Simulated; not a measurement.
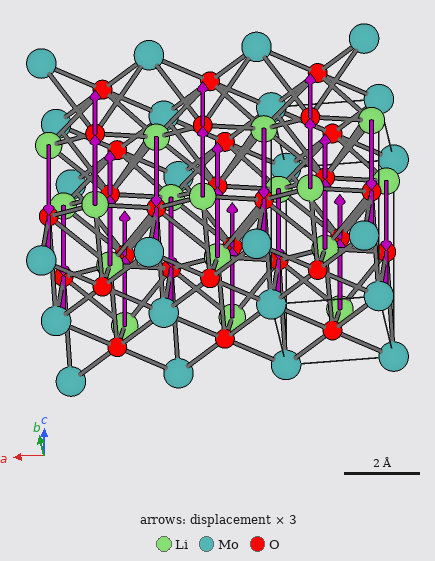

This is a relaxation of a crystal of Li$_{2}$MoO$_{3}$ (built on the Hf2CuSb3-115 type type). The starting structure is drawn; purple arrows show the displacements (the part carried along by the change of the cell is left out), magnified 3 times.

The picture is a ball-and-stick view of the cell of the calculation, repeated 3 × 2 × 1 with one cell outlined, seen from a free direction.

These are results of DFT, PBEsol, plane waves, PAW, not measurements. (plane-wave cutoff 420 eV; k-point mesh 8 × 8 × 4; occupations fermi dirac; smearing width 0.03 eV; no spin polarisation; cell and atoms relaxed; force threshold 0.01 eV/Å; at most 120 steps)

> Which element moves most?

Lithium: up to 0.76 Å, against 0.48 Å for oxygen.

> What did the optimiser do to the structure, and how much energy did it gain?

Over 9 accepted moves (11 points after the start) the energy falls by 1100 meV per atom. Largest force component: 5.5 eV/Å at the start, under 0.0001 eV/Å at the end. The pressure goes from 5.93 to −0.01 GPa. At 2 points the geometry stayed and the basis and grid were re-selected for the new cell (energy shift of 1.2 meV per atom at most each time). The largest moves relative to the cell, 0.76 Å, are those of Li atoms. By element the largest moves are Li 0.76 Å, O 0.48 Å. Mo stays in place. The drawn cell changes as follows: a = b 2.899 → 2.849 Å (−1.7 %), c 6.359 → 6.329 Å (−0.5 %); the volume changes by −3.8 %. Near-neighbour distances that change, for instance: Li–Li 3.647 → 2.501 Å, Li–O 2.212 → 2.811 Å, Li–Mo 2.212 → 2.811 Å, Mo–O 2.803 → 2.383 Å. Bond angles that change, for instance: Li–O–Li 109.6° → 75.7°, O–Li–O 70.4° → 104.3°, O–Li–O 140.8° → 151.4°. The space group stays P-4m2 (No. 115).

Time and hardware: the PBEsol relaxation behind this (6 atoms in its input) needed 39 s of wall time on 2 threads of Arm Neoverse V1, with a peak memory of 0.39 GiB. Command: `dft run input.yaml --threads 2 --pin off --max-ram 2211MiB --backend cpu --events-out ev --progress --plain --runs-dir out`. The host was shared with other jobs. The program was a development build.
